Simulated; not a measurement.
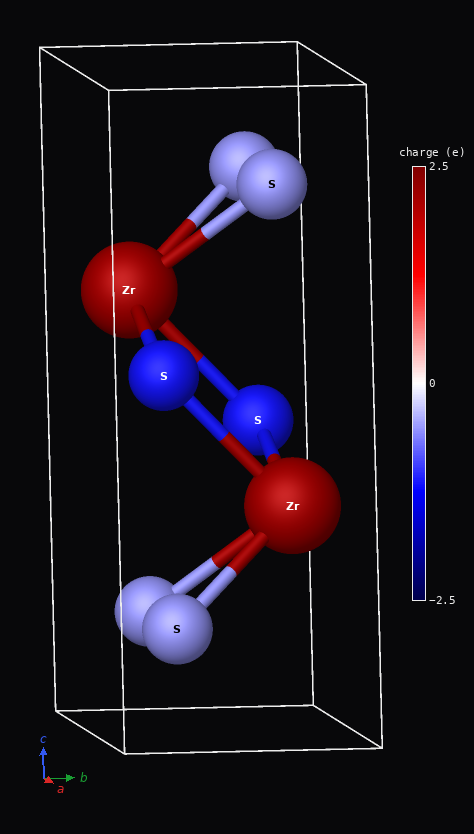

The image is a ball-and-stick drawing of a crystal, viewed slightly off an axis. One simulation cell is framed, with atoms on its boundary repeated. The atoms of this ZrS$_{3}$ cell are coloured by their Bader charge.

The calculation used DFT, PAW plane waves, r2SCAN, with E_cut = 500 eV, 4×5×2 k-mesh, Fermi-Dirac smearing of 0.1 eV, no spin polarisation.

Summarise the charge transfer.

Most positive: Zr; most negative: S. Charges: about Zr +2.1 e; S -1.1 to -0.5 e.

Origin of the cell: a generated cell, made by putting these elements into a known structure type (the compound may or may not exist in this form). Atoms and cell were optimised with DFT, PAW plane waves, r2SCAN.

Cost: the run behind this (8 atoms in its input) took 2.1 min of wall time on 2 threads of Arm Neoverse V2, with a peak memory of 0.84 GiB. The host was shared, so the time is rough. The program was a development build.
